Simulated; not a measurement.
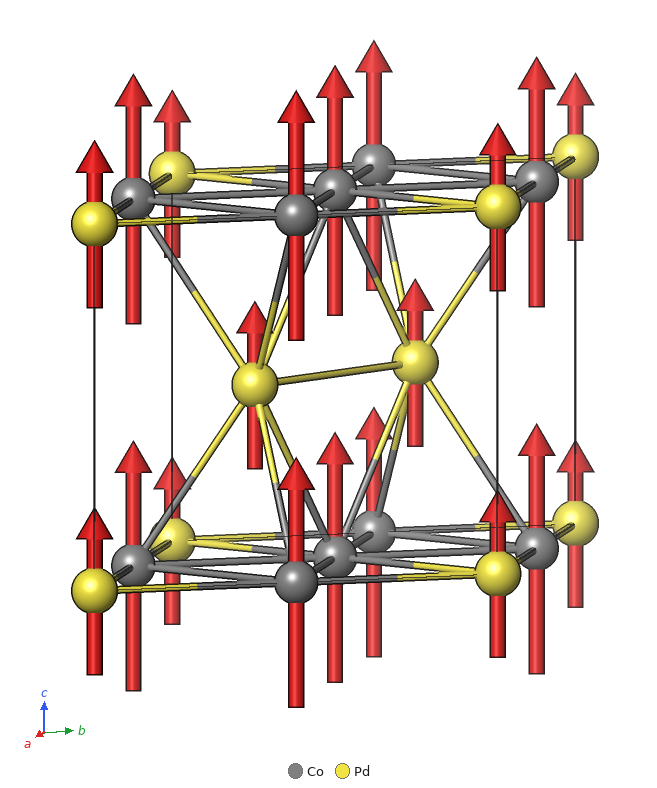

Ball-and-stick drawing of the structure, looking slightly off an axis. The simulation cell is drawn as a box. Arrows are the site magnetic moments above 0.25 μB; longer means larger, and red and blue are up and down (without spin-orbit coupling the axis itself is arbitrary).

This is the state reached for CoPd. Method used: DFT PBE, scalar-relativistic, plane waves, PAW. It ran with an energy cutoff of 420 eV, k-grid 12×12×10, Gaussian smearing of 0.1 eV, collinear spins.

Q: What do the arrows say about the order?

A: Ferromagnetic (within this cell). Site moments: 3 Co +2.0 μB and 3 Pd +0.4 μB. The net spin moment of the whole cell is 6.8 μB.

Its origin is a textbook structure type filled with these elements (whether it is the usual form wasn't checked). The picture shows the end point of a geometry optimisation with the program, DFT PBE, scalar-relativistic, plane waves, PAW.

Timing: the PBE cell relaxation behind this (6 atoms in its input) needed 5.4 min of wall time on one thread of Intel Xeon 6975P-C (Granite Rapids), with a peak memory of 1.2 GiB. The host was shared, and the program was a development build.
